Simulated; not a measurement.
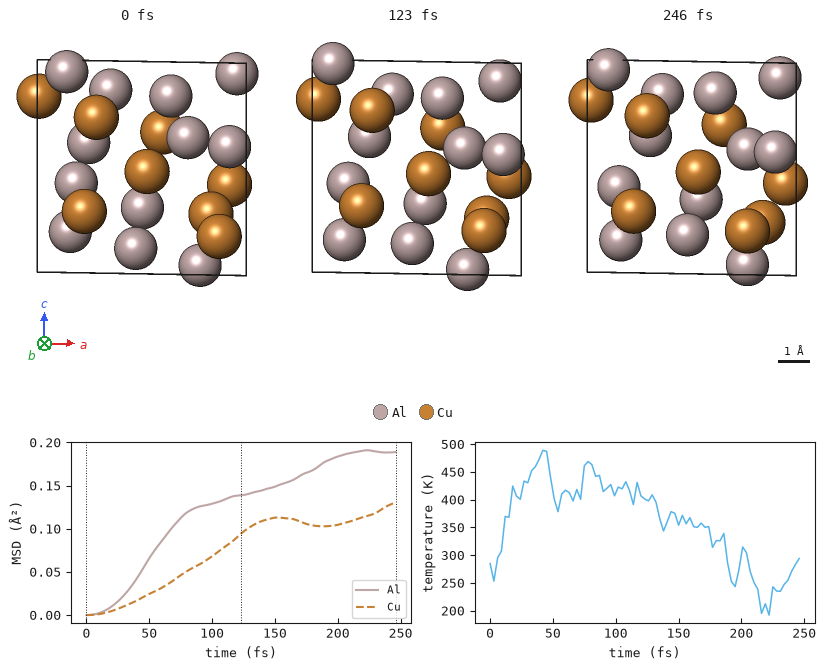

Molecular dynamics of an amorphous cell of composition Al$_{3}$Cu$_{2}$ (20 atoms in the cell), 246 fs long. It starts from the last geometry of an earlier run, with fresh velocities. Frames and the history of the run. A spheres-only model of the simulation cell, seen along the b axis.

Computed with DFT PBEsol, scalar-relativistic, plane waves, PAW. Run with plane-wave cutoff 420 eV; k-point mesh 1 × 1 × 1; Fermi-Dirac smearing 0.05 eV; volume 1.16 times that of the reference cell; set temperature 300 K; time step 3 fs.

**What do the frames and curves show?**

Over the second half the temperature averages 311 K (spread ±60 K). The temperature is still falling (425 K in the second quarter, 255 K in the last), so the run isn't equilibrated. The potential energy still changes at the end, so equilibrium isn't shown. The potential energy in the second half lies on average 67.2 meV per atom below the first frame. The first frame is far from relaxed (forces up to 1.7 eV/Å), so much of the motion is the structure settling. The mean pressure there is −7.8 GPa. Root-mean-square distances from the starting positions over the second half, with the common drift of all atoms taken out: Al 0.41 Å, Cu 0.33 Å. That is small against the typical shortest distance between atoms in the first frame, about 2.4 Å: the atoms vibrate about their sites and the arrangement holds.

Limits of the set-up: the k-point mesh may be coarse for a cell with partly filled bands; the periodic images lie only 6.9 Å apart, so the values are limited by the cell's size.

Cost: 5 min on 2 threads of Intel(R) Xeon(R) Processor @ 2.50GHz (Skylake/Cascade Lake) (shared host), peak memory 0.56 GiB.
